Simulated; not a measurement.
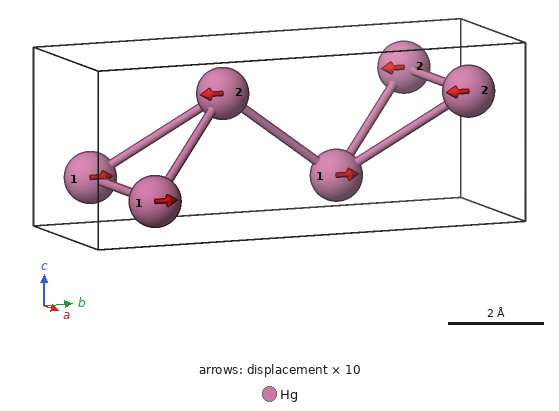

This is a relaxation of a crystal of Hg (built on the Ga_63 type). The starting structure is drawn; red arrows show the displacements (the part carried along by the change of the cell is left out), magnified 10 times.

A ball-and-stick model of the conventional cell (2 times the calculation's cell), seen slightly off an axis. Lengths and directions refer to the drawn axes.

Case: Ga type (Cmcm, No. 63).

The calculation used DFT PBE, scalar-relativistic, plane waves, PAW. Set-up: plane-wave cutoff 420 eV; k-point mesh 16 × 16 × 14; occupations gaussian; smearing width 0.1 eV; no spin polarisation; cell and atoms relaxed; force threshold 0.01 eV/Å; at most 80 steps.

What did the optimiser do to the structure, and how much energy did it gain?

After 13 accepted moves (16 points after the start) the energy has fallen by 15.3 meV per atom. The largest force component goes from 0.073 to 0.0061 eV/Å. Pressure: −0.27 GPa at the start and −0.01 GPa at the end. The line search rejected the trial step at point 8 of the run, counted from 0. The SCF was repeated twice at an unchanged geometry on a basis and grid sized afresh for the cell, which shifted the energy by 0.3 meV per atom at most. The largest moves relative to the cell, 0.054 Å, are those of Hg1 and Hg2. Hg2 goes along −b. The volume changes by −9.4 %, with a 3.496 → 3.375 Å (−3.4 %), b 9.801 → 8.106 Å (−17.3 %), c 3.821 → 4.336 Å (+13.5 %). Some distances before and after: Hg1–Hg2 3.459 → 3.279 Å, Hg1–Hg1 3.496 → 3.375 Å, Hg1–Hg2 (another image) 3.232 → 3.134 Å. Among the angles between lasting bonds that change: Hg2–Hg1–Hg2 72.5° → 87.5°. The space group stays Cmcm (No. 63).

The PBE cell relaxation behind this (2 atoms in its input) took 8.2 min of wall time on one thread (processor not recorded). The program was a development build.
